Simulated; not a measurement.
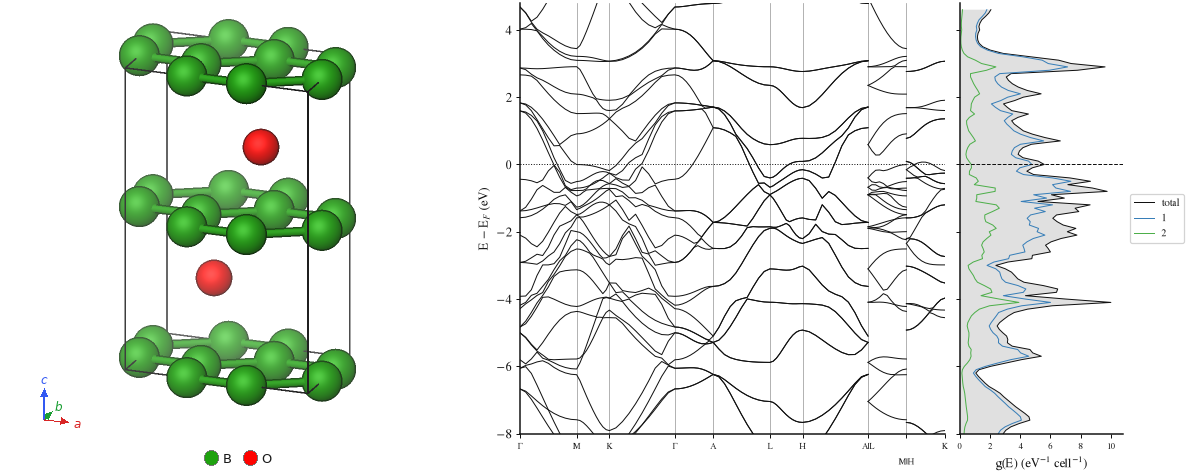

Band structure and density of states, beside the structure. Energies are counted from the Fermi level. The partial curves are projected on Löwdin-orthogonalised atomic shells.

Calculation on B6O, space group P6_3/mmc, 14 atoms in the cell.

DFT PBE, scalar-relativistic, plane waves, PAW, no spin polarisation, 12×12×6 k mesh, 420 eV cutoff.

### The numbered curves are projections. Which is which? The candidates: B, O.

1 is B; 2 is O.

### Is there a gap at the Fermi level?

A metal: 4 bands cross the Fermi level along this path.

The structure is an invented one, so it need not be a known or stable phase.

Time and hardware: the PBE single point behind this (14 atoms in its input) took 96 s of wall time on one thread of Arm Neoverse V2, with a peak memory of 0.9 GiB. The host was shared, so the time is rough. The program was a development build.
